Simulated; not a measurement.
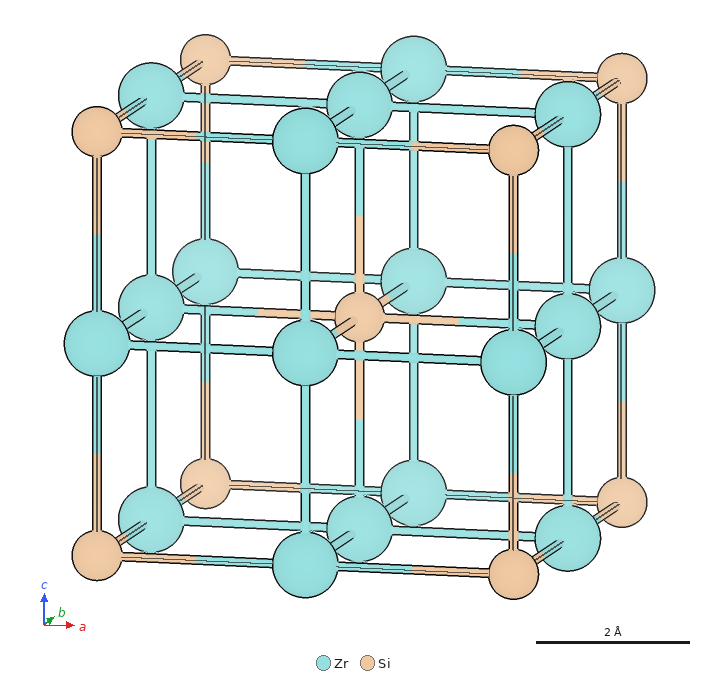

Structure drawing (ball-and-stick), viewed slightly off an axis. Thin lines show the conventional unit cell, with boundary atoms drawn in all their periodic places. Cell: a = 5.65 Å, b = 5.65 Å, c = 5.65 Å, α = 90.00°, β = 90.00°, γ = 90.00°.

The initial geometry was a random cell made by a generator, so it need not be a real form of the compound. Earlier steps of the study, as a rule a relaxation of our own, may have changed the cell and positions, so they can lie some per cent off the listed ones. It went into a calculation with the program.

> Explain the picture.

Chemical formula Zr3Si. Symmetry: Im-3m (No. 229), body-centred cubic lattice. The cell comprises 2 formula units: 6 Zr, 2 Si. Zr is coordinated by four Zr and two Si in an octahedral arrangement (about 2.8 Å to Zr, 2.8 Å to Si). The coordination shell of Si holds six Zr in an octahedral arrangement at about 2.8 Å. The bonds build a three-dimensional framework.

Computational set-up: DFT PBE, scalar-relativistic, plane waves, PAW, plane waves up to 420 eV, k-points about 0.13 Å⁻¹ apart, Gaussian smearing of 0.1 eV, no spin polarisation.

> Classify it as metallic or gapped, with the value.

No gap: in this calculation bands cross the Fermi level.

> What charge does Bader's analysis assign to each element?

Zr +0.48 e; Si -1.44 e.

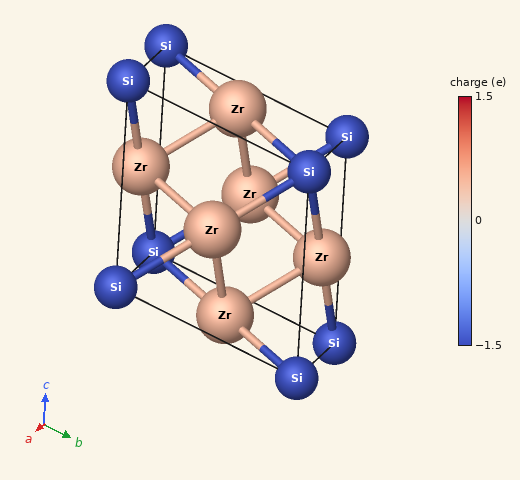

The atoms coloured by those charges. The run's cell of 4 atoms is drawn, so axes and origin can differ from the first picture.

> Do the forces and the stress vanish for this geometry?

Yes. All forces vanish to within 0.01 eV/Å. The pressure is 0.0 GPa, close to zero.

Timing: the PBE single point behind this (4 atoms in its input) took 2.2 min of wall time on one thread of Intel Xeon at 2.5 GHz (Skylake/Cascade Lake), with a peak memory of 0.51 GiB. The command was `dft run input.yaml --threads 1 --pin off --max-ram 2560MiB --backend cpu --events-out ev --progress --plain --runs-dir out`. The host was shared, and the program was a development build.
